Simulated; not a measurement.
# WSi2: geometry relaxation

The run: geometry relaxation of WSi2 (6 atoms in the cell). Method and program: DFT PBE, scalar-relativistic, plane waves, PAW, no spin polarisation.

The structure was made by a generator; it need not be a known phase. It belongs to a series of runs on one base structure; here: random cell with space group I4_1md (No. 109).

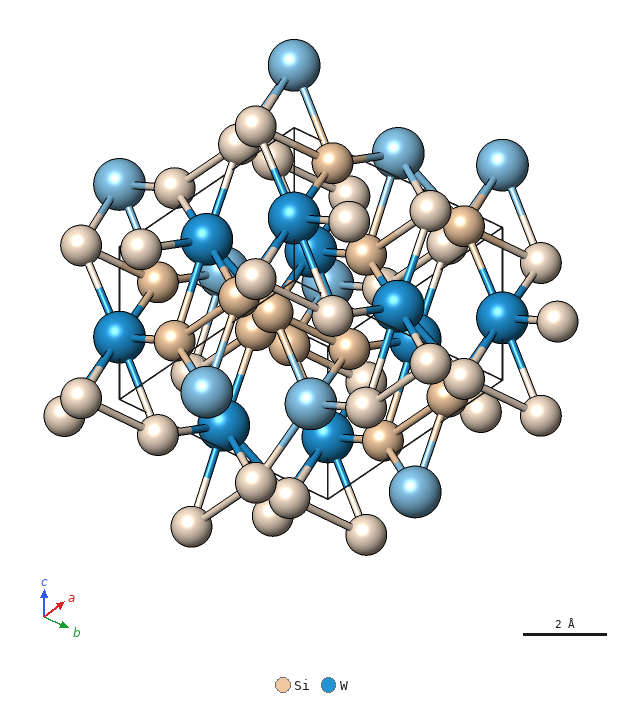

Fig. 1: The structure as given in the input (ball-and-stick view of the cell 2 times as large as that of the calculation, set on its symmetry axes, seen at an oblique angle; neighbours outside the cell are drawn fainter).

**The input**
```yaml
crystal:
  lattice:
    - [-3.3061054311, 3.3061054311, 2.2641031269]
    - [3.3061054311, -3.3061054311, 2.2641031269]
    - [3.3061054311, 3.3061054311, -2.2641031269]
  atoms:
    - { symbol: Si, position: [0.8623464142, 0.5468143037, 0.6844678894] }
    - { symbol: Si, position: [0.8623464142, 0.1778785248, 0.3155321106] }
    - { symbol: Si, position: [0.9278785248, 0.1123464142, 0.8155321106] }
    - { symbol: Si, position: [0.2968143037, 0.1123464142, 0.1844678894] }
    - { symbol: W, position: [0.3417059905, 0.8417059905, 0.5] }
    - { symbol: W, position: [0.5917059905, 0.5917059905, 0.0] }
basis:
  ecutwfc: 420
kpoints:
  mp_grid: { grid: [10, 10, 10] }
hamiltonian:
  xc: pbe
scf:
  occupations: { method: gaussian, width: 0.1 }
output:
  forces: true
  stress: true
  eigenvalues: true
relax:
  adjacent_minimum: "off"
  f_tol: 0.01
  max_steps: 80
  cell: { stress_tol: 0.05 }
```

Hardware: 1 thread of Intel Xeon @ 2.50GHz (Skylake/Cascade Lake), 256 GiB of memory available, shared host.

Run as:
```bash
dft run input.yaml --threads 1 --pin off --max-ram 2560MiB --backend cpu --events-out ev --progress --plain --runs-dir out
```

**The program's output**
```
Engine: dft, x86_64-unknown-linux-gnu
Pseudopotentials: kind: paw
Pseudopotential: Si, paw, valence charge 4, recommended cutoff 420 eV (normal), Si.paw
Pseudopotential: W, paw, valence charge 14, recommended cutoff 420 eV (normal), W.paw
Functional definition: PBE
  parameter kappa = 0.804
  parameter beta = 0.06672455060314922
  exchange = pbe_x(kappa = kappa, mu = beta*pi^2/3)
  correlation = pbe_c(beta = beta)
Crystal: 6 atoms, lattice volume = 98.990 Å³
Basis set: ecut = 420 eV, 1951 PW (Γ), exchange–correlation on 72×72×72 points (8 copies of the dense FFT grid, shifted against one another)
Bands: 28, of which v1, the nominal top of the filled ones, is band 22 counted from 1 (21 counted from 0)
Symmetry: 8 space group operations
Space group: I41md (ITA 109), of the structure as read, at distance tolerance 4.6e-5 Å
k-points: 102 of 1000 (time reversal used)
Non-local potential: Si, projectors of the file, l = 0: 2, l = 1: 2, l = 2: 2
Non-local potential: W, projectors of the file, l = 0: 3, l = 1: 2, l = 2: 2, l = 3: 1
PAW form: soft (Blöchl's): semilocal exchange-correlation on the pseudo side does not see the compensation charge
PAW one-centre angular grid: Si, 110 points (default); XC on 64 Gauss nodes
PAW one-centre angular grid: W, 590 points (default); XC on 64 Gauss nodes
Initial density: superposition of atomic densities (neutral atoms: chi_scale 0, normalization atom), corrected by the library's trained network
Initial wavefunctions: pseudopotential atomic-orbital guess
Functional: x = pbe(κ = 0.804, μ = 0.2195149727645171), c = pbe(β = 0.06672455060314922)
SCF iter   1: F=—  HF=-23310.048569 eV  |F-HF|=—  |Δ(HF+E_count)|=         —  Δρ=7.75e-3  dr2=7.42e-2  ethr=1.77e-3  ⟨swp⟩=6.1  Hψ=13720  notcnv=0
preconditioner: auto → Kerker (q_TF=auto, 2.383 Å⁻¹)  [metal: Δε(μ)=0.012 eV  Ē_g=6.220 eV  σ=0.100 eV  W_gap=0.07  n_scr=16 (ndim 8)  ℏωp=19.7 eV  f_vac=0.000  D(μ)=2.15/eV (n_scr^D=16)]
SCF iter   2: F=—  HF=-23310.038018 eV  |F-HF|=—  |Δ(HF+E_count)|=   1.06e-2  Δρ=3.82e-3  dr2=1.72e-2  ethr=1.69e-4  ⟨swp⟩=1.0  Hψ=3674  notcnv=0
SCF iter   3: F=—  HF=-23310.035042 eV  |F-HF|=—  |Δ(HF+E_count)|=   2.98e-3  Δρ=6.19e-4  dr2=4.64e-4  ethr=3.91e-5  ⟨swp⟩=2.6  Hψ=3996  notcnv=0
SCF iter   4: F=—  HF=-23310.034977 eV  |F-HF|=—  |Δ(HF+E_count)|=   6.42e-5  Δρ=1.03e-4  dr2=9.42e-6  ethr=1.05e-6  ⟨swp⟩=2.0  Hψ=4107  notcnv=0
SCF iter   5: F=—  HF=-23310.034956 eV  |F-HF|=—  |Δ(HF+E_count)|=   2.12e-5  Δρ=2.38e-5  dr2=5.30e-7  ethr=2.14e-8  ⟨swp⟩=2.5  Hψ=4426  notcnv=0
SCF iter   6: F=-23310.034956 eV  HF=-23310.034956 eV  |F-HF|=1.61e-9  |Δ(HF+E_count)|=   6.05e-8  Δρ=3.84e-6  dr2=1.47e-8  ethr=2.27e-10  ⟨swp⟩=9.2  Hψ=12755  notcnv=0
SCF 1 converged in 6 iterations: F = -23310.034956 eV  dr2 = 1.47e-8
  greatest PAW one-centre occupation: 0.999 electrons in one spin orbital (limit 2), on the W atom at site 5 (counted from 0), in its partial waves of l = 0
relax step   1: F+E_penalty+E_count = -23310.03495630 eV  Δ(F+E_penalty+E_count) = +0.000e0 eV  max|allowed force component| = 6.828e-3 eV/Å  Δτ_max = 0.0000 Å  P = +0.010 GPa  Ω = 98.990 Å³  (6 SCF iters, dr2 threshold 1.00e-7 eV, accepted)
Initial density: handed on by an earlier stage of this run
Initial wavefunctions: pseudopotential atomic-orbital guess (no wavefunctions were taken with the density)
iter 1 solved again at ethr=3.76e-7 eV; its pass at ethr=3.10e-3 eV (dr2=1.65e-4 eV) is discarded
SCF iter   1: F=—  HF=-23310.034977 eV  |F-HF|=—  |Δ(HF+E_count)|=         —  Δρ=3.80e-6  dr2=1.38e-8  ethr=3.76e-7  ⟨swp⟩=3.0  Hψ=20659  notcnv=0
eigensolver tolerance schedule: the retry pair's looser diagonalisation over-reported the residual by 11987.87 of it (diagonalisation noise at an unbounded share of the residual, at the tolerance the schedule requests for it); recorded, not acted on — ethr = c·dr2/N_el stays at c = 1.0e-1
preconditioner: auto → Kerker (q_TF=auto, 2.383 Å⁻¹)  [metal: Δε(μ)=0.004 eV  Ē_g=6.234 eV  σ=0.100 eV  W_gap=0.02  n_scr=16 (ndim 8)  ℏωp=19.7 eV  f_vac=0.000  D(μ)=2.26/eV (n_scr^D=16)]
SCF iter   2: F=—  HF=-23310.034956 eV  |F-HF|=—  |Δ(HF+E_count)|=   2.08e-5  Δρ=2.64e-6  dr2=7.52e-9  ethr=3.13e-11  ⟨swp⟩=3.9  Hψ=7003  notcnv=0
SCF iter   3: F=—  HF=-23310.034956 eV  |F-HF|=—  |Δ(HF+E_count)|=   1.44e-9  Δρ=7.30e-7  dr2=4.20e-10  ethr=1.71e-11  ⟨swp⟩=2.1  Hψ=4296  notcnv=0
SCF iter   4: F=—  HF=-23310.034956 eV  |F-HF|=—  |Δ(HF+E_count)|=  2.91e-11  Δρ=4.13e-7  dr2=7.22e-11  ethr=1.00e-12  ⟨swp⟩=2.3  Hψ=4322  notcnv=0
iter 5 did not close the SCF: its close was put off for the readings that it lacked (scf_convergence_deferred on its scf_iter line)
SCF iter   5: F=-23310.034956 eV  HF=-23310.034956 eV  |F-HF|=1.46e-11  |Δ(HF+E_count)|=  4.73e-11  Δρ=5.98e-8  dr2=2.08e-12  ethr=1.00e-12  ⟨swp⟩=1.0  Hψ=2856  notcnv=0
SCF iter   6: F=-23310.034956 eV  HF=-23310.034956 eV  |F-HF|=3.64e-12  |Δ(HF+E_count)|=  7.28e-12  Δρ=9.10e-9  dr2=5.11e-14  ethr=1.00e-12  ⟨swp⟩=2.4  Hψ=8398  notcnv=0
SCF 2 converged in 6 iterations: F = -23310.034956 eV  dr2 = 5.11e-14
relax step   2: F+E_penalty+E_count = -23310.03495630 eV  Δ(F+E_penalty+E_count) = -1.830e-9 eV  max|allowed force component| = 6.806e-3 eV/Å  Δτ_max = 0.0000 Å  P = +0.010 GPa  Ω = 98.990 Å³  stress off target by 1.09e-2 GPa  SCF on the basis re-selected at this cell (its energy is not comparable with the rows above)  (6 SCF iters)
```

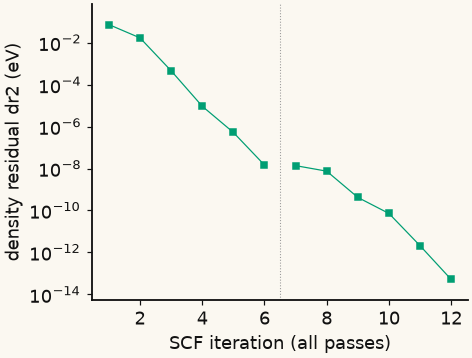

Fig. 2: Convergence of the self-consistent field: density residual dr2 against the SCF iteration. The dotted lines part the SCF passes of the relaxation: geometry steps, rejected trials and re-solves on a re-selected basis. The passes take 6 and 6 iterations.

```
basis re-selected at this cell: Δ(F+E_penalty+E_count) = -1.830e-9 eV, ΔP = -0.000 GPa vs the last step (what re-selecting the basis moved, of the pressure what is left beyond the Pulay correction that the steps carried, after the strain that the cell walked since its last selection, with what the two solves' SCF thresholds leave and, on support functions, any second-order correction that the steps lacked; it is no measure of the basis error at this ecutwfc). This SCF's stress stands 1.09e-2 GPa from its target on what of the cell is left free (relax.cell.stress_tol is 5.00e-2 GPa) and its largest allowed force component is 6.81e-3 eV/Å (relax.f_tol is 1.00e-2 eV/Å): within both
SCF converged after 6 iterations
Free energy (F): -23310.034956 eV
Harris-Foulkes:  -23310.034956 eV  (|F-HF|=3.64e-12)
Internal energy: -23310.023636 eV  (E = F + TS)
E sigma→0 (E₀):  -23310.029296 eV
Entropy (-TS):   -0.011320 eV (-1.887 meV/atom)
Fermi energy:    13.054105 eV
--- Per-component energies (eV) ---
  E_band       = -312.768943
  E_kinetic    = 1067.516842
  E_local      = -2261.951022  (includes V_loc(G=0)·N_el)
  E_nonlocal   = 106.294409
  E_hartree    = 851.419825
  E_xc         = -756.521585
  E_vxc        = -667.077604  (∫ρ·V_xc dr)
  E_paw        = -19176.078208  (= ΣΔE_a)
  E_vpaw       = -260.391138  (= ΣTr[D̂ρ^β])
  E_aug_tail   = -0.000080  (compensation charges beyond the density's cutoff)
  E_ewald      = -3140.703816
  E_smearing   = -0.011320  (= −TS)
  E_closure    = 0.000000  (closes the sum)
  Σ components = -23310.034956   (vs F -23310.034956, Δ=0.00e0)
--- Forces (eV/Å), atoms counted from 1 ---
  atom   1  Si     0.00680637    -0.00000000    -0.00291248
  atom   2  Si    -0.00680637    -0.00000000    -0.00291248
  atom   3  Si     0.00000000    -0.00680637    -0.00291248
  atom   4  Si     0.00000000     0.00680637    -0.00291248
  atom   5  W      0.00000000    -0.00000000     0.00582506
  atom   6  W      0.00000000     0.00000000     0.00582506
  max |Σ_I F_I| component: 2.12e-7 eV/Å
--- Stress (GPa, compression-positive) ---
        0.010940       0.000000       0.000000
        0.000000       0.010940       0.000000
        0.000000       0.000000       0.008054
  P = ⅓ Tr σ = 0.0100 GPa (0.100 kbar)
--- Band table (eV; the first three rows and the last of 102) ---
  k-point 0: bands = ["-60.8977", "-60.8937", "-25.2266", "-25.2252", "-25.2252", "-25.2223", "-25.1608", "-25.1608", "0.0303", "4.2558", "6.1001", "6.1001", "7.6302", "8.8173", "8.8492", "8.8492", "9.0084", "10.8247", "11.0611", "11.3491", "11.3491", "12.8306", "12.8306", "13.6204", "13.9097", "15.3701", "15.7073", "15.9589"]
  k-point 1: bands = ["-60.8976", "-60.8938", "-25.2283", "-25.2274", "-25.2233", "-25.2178", "-25.1624", "-25.1619", "0.0944", "4.0069", "6.1281", "6.1731", "7.9071", "8.4344", "8.4879", "9.2446", "9.3328", "10.7352", "10.9264", "11.2434", "11.4322", "12.7641", "12.9199", "13.8930", "13.9069", "15.1836", "15.6431", "16.0926"]
  k-point 2: bands = ["-60.8974", "-60.8941", "-25.2312", "-25.2285", "-25.2190", "-25.2111", "-25.1668", "-25.1650", "0.2847", "3.4431", "6.2101", "6.3427", "8.0530", "8.0948", "8.5839", "9.5830", "9.6549", "10.4955", "10.7142", "11.1203", "11.4113", "12.7675", "13.1906", "13.8913", "14.4407", "14.7882", "15.5217", "16.2655"]
  k-point 101: bands = ["-60.8957", "-60.8957", "-25.2325", "-25.2325", "-25.2248", "-25.2248", "-25.1547", "-25.1547", "2.0816", "2.0816", "4.5594", "4.5594", "8.7936", "8.7936", "9.9076", "9.9076", "10.8497", "10.8497", "10.9293", "10.9293", "12.1911", "12.1911", "14.1790", "14.1790", "14.4467", "14.4467", "14.5765", "14.5765"]
--- Relaxed structure (1 steps of the walk, 1 accepted, 1 SCFs on fresh bases) ---
  F+E_penalty+E_count = -23310.03495630 eV   max|allowed force component| = 6.806e-3 eV/Å   (the final SCF, on the basis selected at the relaxed cell)
  cell:  # Å, volume = 98.9896 Å³
    - [-3.3061054311, 3.3061054311, 2.2641031269]
    - [3.3061054311, -3.3061054311, 2.2641031269]
    - [3.3061054311, 3.3061054311, -2.2641031269]
  atoms:
    - { symbol: Si, position: [0.8623464142249999, 0.5468143036499999, 0.684467889425] }
    - { symbol: Si, position: [0.8623464142249999, 0.17787852479999985, 0.31553211057499997] }
    - { symbol: Si, position: [0.9278785248, 0.11234641422500005, 0.815532110575] }
    - { symbol: Si, position: [0.29681430364999994, 0.11234641422499995, 0.18446788942499998] }
    - { symbol: W, position: [0.3417059905, 0.8417059904999998, 0.49999999999999994] }
    - { symbol: W, position: [0.5917059904999998, 0.5917059904999998, 0.0] }
```

**Trajectory as extended XYZ (Å, eV, eV/Å), 2 frames, from step=1 to step=2**
```
6
Lattice="-3.3061 3.3061 2.2641 3.3061 -3.3061 2.2641 3.3061 3.3061 -2.2641" Properties=species:S:1:pos:R:3:forces:R:3 step=1 energy=-23310.03496 pressure_GPa=0.01
Si    1.2197    3.3061    1.6408    0.0068   0.0000  -0.0029
Si   -1.2197    3.3061    1.6408   -0.0068   0.0000  -0.0029
Si    0.0000    5.3925    0.5087    0.0000  -0.0068  -0.0029
Si    0.0000    1.2197    0.5087    0.0000   0.0068  -0.0029
W     3.3061    0.0000    1.5473    0.0000   0.0000   0.0058
W     0.0000    0.0000    2.6794    0.0000   0.0000   0.0058
6
Lattice="-3.3061 3.3061 2.2641 3.3061 -3.3061 2.2641 3.3061 3.3061 -2.2641" Properties=species:S:1:pos:R:3:forces:R:3 step=2 energy=-23310.03496 pressure_GPa=0.01
Si    1.2197    3.3061    1.6408    0.0068   0.0000  -0.0029
Si   -1.2197    3.3061    1.6408   -0.0068   0.0000  -0.0029
Si    0.0000    5.3925    0.5087    0.0000  -0.0068  -0.0029
Si    0.0000    1.2197    0.5087    0.0000   0.0068  -0.0029
W     3.3061    0.0000    1.5473    0.0000   0.0000   0.0058
W     0.0000    0.0000    2.6794    0.0000   0.0000   0.0058
```

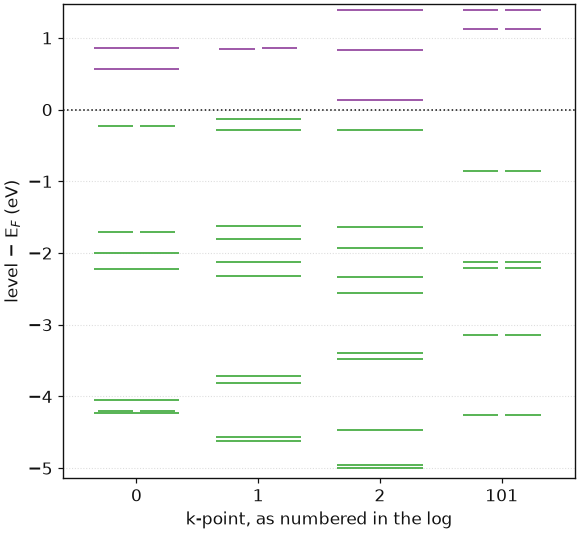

Fig. 3: Kohn–Sham levels near the Fermi level (dotted) at the few k-points that the log prints; levels within 0.02 eV of each other stand side by side. The system is metallic on the full mesh.

**Results in brief**

```csv
quantity,value
outcome,converged
space group (tolerance 0.01 Å),I4₁md (109)
electrons treated,44
free energy,−23310.0350 eV
Fermi energy,13.054 eV
gap on the k-point mesh,none (metallic)
pressure,0.01 GPa
final volume,98.99 Å³
largest force (length of the vector) at the end,0.007 eV/Å
final cell,"a = 5.195 Å, b = 5.195 Å, c = 5.195 Å, α = 100.95°, β = 100.95°, γ = 128.32°"
wall time,74 s
peak memory,0.55 GiB
```

**Remarks**

Spin–orbit coupling is left out, which matters for W.
